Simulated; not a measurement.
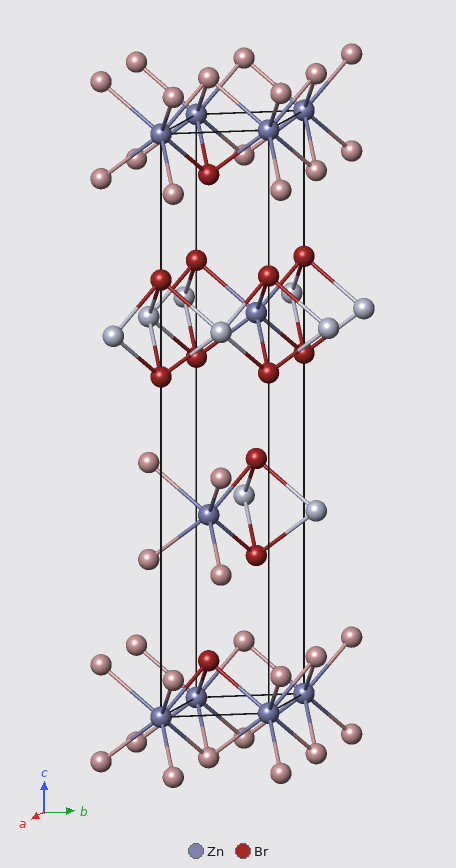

We look at a ball-and-stick model of the crystal slightly off an axis. The edges of the conventional unit cell are marked. Every bond is drawn to its end, so some atoms lie outside the box, in fainter colours.

ZnBr2, space group R3m (No. 160), a = 3.628 Å, b = 3.628 Å, c = 19.642 Å, α = 90.00°, β = 90.00°, γ = 120.00°. The starting point was a structure type filled with these elements by a generator (whether the compound takes this form wasn't checked). Earlier steps of the study may have refined or changed the cell and positions. A calculation with the program used it as input.

This one geometry was computed with an electronic-structure code (DFT, plane waves, PAW) at three levels of theory: PBE, HSE06 and r2SCAN.

Which level gives the highest pressure at this volume, and what does that say about its equilibrium volume?

Answer. Highest: PBE (2.5 GPa), which points to the largest equilibrium volume. Lowest, with the smallest volume: HSE06 (1.4 GPa) and r2SCAN (0.9 GPa). Levels within 0.5 GPa of each other can't be told apart.

How does the band gap change with the level of theory?

Answer. PBE: a gap of 2.31 eV, indirect; r2SCAN: a gap of 2.90 eV, indirect; HSE06: a gap of 3.47 eV, indirect.

Collect the results in a table.

Answer.
| level | cutoff (eV) | k-mesh of the run's cell | gap (eV) | pressure (GPa) |
| --- | --- | --- | --- | --- |
| PBE | 420 | 8×8×8 | 2.31 | 2.5 |
| HSE06 | 420 | 6×6×6 | 3.47 | 1.4 |
| r2SCAN | 500 | 8×8×8 | 2.90 | 0.9 |

Gaps are taken on the k-mesh, the band path or extra points of each run.

Wall times with 3 atoms in the input: PBE single point, 8.7 s; r2SCAN single point, 16 s; HSE06 single point, 6.6 min. They ran on 2 threads (processor not recorded). This isn't a like-for-like benchmark. The program was a development build.
